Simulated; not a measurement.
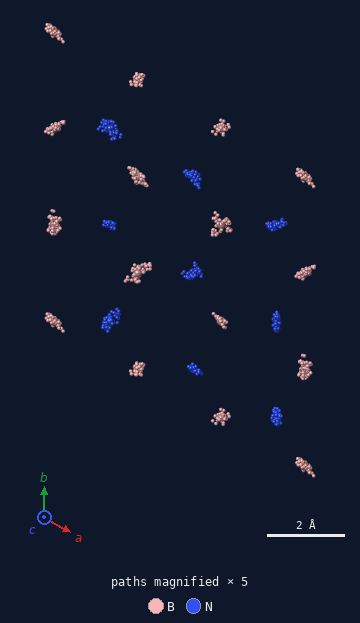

Molecular dynamics of a slab of hBN monolayer (18 atoms in the cell), 200 fs long. Dots mark each atom's position at evenly spaced times, in the colour of its element; spheres stand at the starting positions. The excursions are magnified 5 times. Seen along the c axis in the simulation cell, with the vacuum cut short.

The calculation used DFT PBE, scalar-relativistic, plane waves, PAW. Settings: plane-wave cutoff 420 eV; k-point mesh 2 × 2 × 1; Fermi-Dirac smearing 0.05 eV; Nosé-Hoover thermostat (NVT); set temperature 300 K; time step 1 fs; thermostat time 100.0 fs.

The input:
```yaml
crystal:
  lattice:
    - [7.53, 0.0, 0.0]
    - [-3.765, 6.521171, 0.0]
    - [0.0, 0.0, 12.0]
  atoms:
    - { symbol: B, position: [0.0, 0.0, 0.08333333] }
    - { symbol: "N", position: [0.22222222, 0.11111111, 0.08333333] }
    - { symbol: B, position: [1.0e-08, 0.33333334, 0.08333333] }
    - { symbol: "N", position: [0.22222223, 0.44444445, 0.08333333] }
    - { symbol: B, position: [1.0e-08, 0.66666668, 0.08333333] }
    - { symbol: "N", position: [0.22222223, 0.7777778, 0.08333333] }
    - { symbol: B, position: [0.33333333, 0.0, 0.08333333] }
    - { symbol: "N", position: [0.55555555, 0.11111111, 0.08333333] }
    - { symbol: B, position: [0.33333333, 0.33333334, 0.08333333] }
    - { symbol: "N", position: [0.55555555, 0.44444445, 0.08333333] }
    - { symbol: B, position: [0.33333334, 0.66666668, 0.08333333] }
    - { symbol: "N", position: [0.55555556, 0.7777778, 0.08333333] }
    - { symbol: B, position: [0.66666665, 0.0, 0.08333333] }
    - { symbol: "N", position: [0.88888887, 0.11111111, 0.08333333] }
    - { symbol: B, position: [0.66666666, 0.33333334, 0.08333333] }
    - { symbol: "N", position: [0.88888888, 0.44444445, 0.08333333] }
    - { symbol: B, position: [0.66666667, 0.66666668, 0.08333333] }
    - { symbol: "N", position: [0.88888889, 0.7777778, 0.08333333] }
basis:
  ecutwfc: 420.0
kpoints:
  mp_grid: { grid: [2, 2, 1] }
hamiltonian:
  xc: pbe
scf:
  occupations: { method: fermi_dirac, width: 0.05 }
  lower_state_search: "off"
md:
  timestep: 1
  n_steps: 200
  ensemble: nvt_nose_hoover
  temperature: 300.0
  initial_velocities: maxwell_boltzmann
  seed: 992363
  nose_hoover: { tau: 100.0, chain_length: 3 }
```

Launched with:
```bash
dft run input.yaml --threads 1 --pin off --max-ram 3072MiB --backend cpu --events-out ev --progress --plain --runs-dir out
```

**How do the atoms move?**

In the second half of the run the atoms are, in the root-mean-square, this far from where they began (common drift taken out): N 0.07 Å, B 0.06 Å. That is small against the typical shortest distance between atoms in the first frame, about 1.4 Å: the atoms vibrate about their sites and the arrangement holds. The conserved quantity stays between 0 and 0.39 meV per atom of its start. A straight-line fit has a slope that amounts to +0.091 meV per atom over 200 fs (0.4 % of the mean kinetic energy), and the ripple about it is 0.9 % of the kinetic energy's fluctuation. With a drift under 2 % and a ripple under 7 %, the integration is accurate.

Run time: the PBE dynamics run behind this (18 atoms in its input) took 16 min on one thread of Arm Neoverse V1, with a peak memory of 0.7 GiB. The host was shared, and the program was a development build.
